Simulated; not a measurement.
The calculation's input:

```
crystal:
  lattice:
    - [-1.5277729831, 1.5277729831, 6.200880048]
    - [1.5277729831, -1.5277729831, 6.200880048]
    - [1.5277729831, 1.5277729831, -6.200880048]
  atoms:
    - { symbol: W, position: [0.0, 0.0, 0.0] }
    - { symbol: Se, position: [0.6241469815, 0.6241469815, 0.0] }
    - { symbol: Se, position: [0.3758530185, 0.3758530185, 0.0] }
kpoints:
  mp_grid: { grid: [10, 10, 10] }
hamiltonian:
  xc: r2scan
  dispersion: rvv10
scf:
  occupations: { method: fermi_dirac, width: 0.03 }
relax:
  f_tol: 0.01
  cell: {}
  max_steps: 120
output:
  write_density: true
  write_potential: true
  elf: true
  volumetric_format: npy
```

Command:

```sh
dft run input.yaml --threads 2 --pin off --max-ram 2211MiB --backend cpu --events-out ev --progress --plain --runs-dir out
```

Below, planes, directions and counts refer to the conventional cell (a = 3.07 Å, b = 3.07 Å, c = 12.44 Å, α = 90.00°, β = 90.00°, γ = 90.00°).

The fields are those of the run's last geometry, not of the input's.

Space group I4/mmm; a cell that goes back to a database of computed crystals (as listed there, or changed since), not necessarily the ambient phase; started from the CrSi2-139 prototype, which need not be the ambient phase.

Computed with an electronic-structure code, DFT, r2SCAN+rVV10, plane waves, PAW.

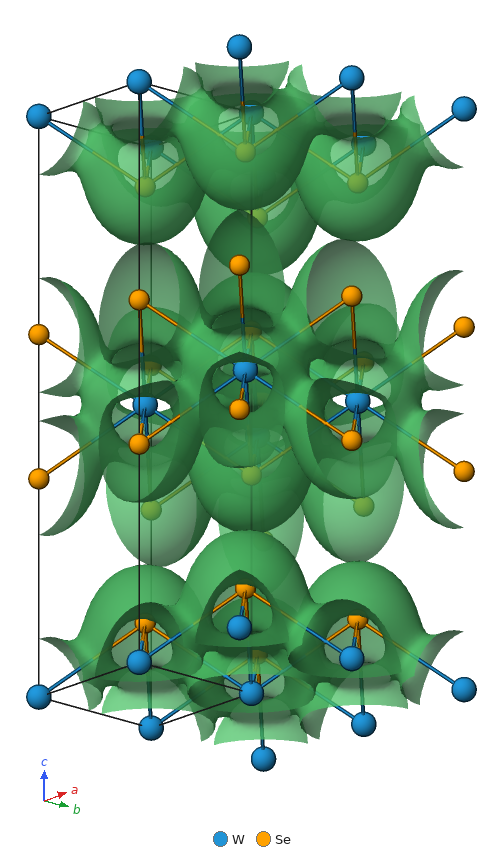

WSe₂. Isosurface of the valence electron density at 0.3 e/Å³ (green), seen at an oblique angle. Sticks mark near contacts.

In a PAW calculation such maps are meaningful between the atoms, not at the nuclei.

Q: Which contacts does the surface bridge?

A: At this value the density is joined into sheets; it holds about 90 % of the electrons treated as valence (semicore included). It bridges the sampled W–Se (2.66 Å) contacts, where the density stays above the isovalue. On the grid the lowest density along these lines, outside the cores, is 0.42 e/Å³ (W–Se, 2.66 Å).

Time and hardware: the r2SCAN+rVV10 relaxation behind this (3 atoms in its input) took 1.7 min of wall time on 2 threads of Arm Neoverse V2, with a peak memory of 0.73 GiB. The host was shared, and the program was a development build.
